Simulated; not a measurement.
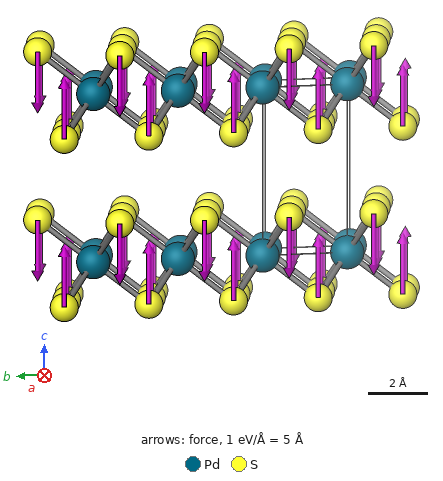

Starting geometry of a crystal of PdS2 (a generated structure, set up in P-3m1) with the computed forces as purple arrows. The picture is a ball-and-stick view of the cell of the calculation, repeated 1 × 3 × 1 with one cell outlined, seen from a free direction.

The start is a swapped structure.

Method: DFT, PAW plane waves, r2SCAN, spin-orbit. (plane-wave cutoff 500 eV; k-point mesh 6 × 6 × 3; occupations fermi dirac; smearing width 0.1 eV; spin-orbit; potentials kind: paw_fr; cell and atoms relaxed; force threshold 0.03 eV/Å; at most 60 steps)

Q: Is this structure relaxed? If not, where do the atoms go?

A: It isn't relaxed: the largest force vector, on S atoms, is 0.42 eV/Å. The atoms end up moving mostly along the starting forces (cosine between the two patterns 1.00). The largest moves relative to the cell, 0.12 Å, are those of S atoms. Pd stays in place. The drawn cell changes as follows: a = b 3.269 → 3.531 Å (+8.0 %), c 5.719 → 5.474 Å (−4.3 %); the volume changes by +11.7 %. Some distances before and after: Pd–S 2.368 → 2.390 Å. Among the angles between lasting bonds that change: S–Pd–S 87.3° → 95.3°, Pd–S–Pd 87.3° → 95.3°, S–Pd–S 92.7° → 84.7°. The space group stays P-3m1 (No. 164). The energy falls by 136 meV per atom in 6 accepted moves (7 points after the start). Largest force component: 0.42 eV/Å at the start, 0.00014 eV/Å at the end. The pressure goes from 8.67 to 0.01 GPa. At 1 point the geometry stayed and the basis and grid were re-selected for the new cell (energy shift of 1.4 meV per atom at most each time). The run took of the order of 4 core-minutes on a shared host.
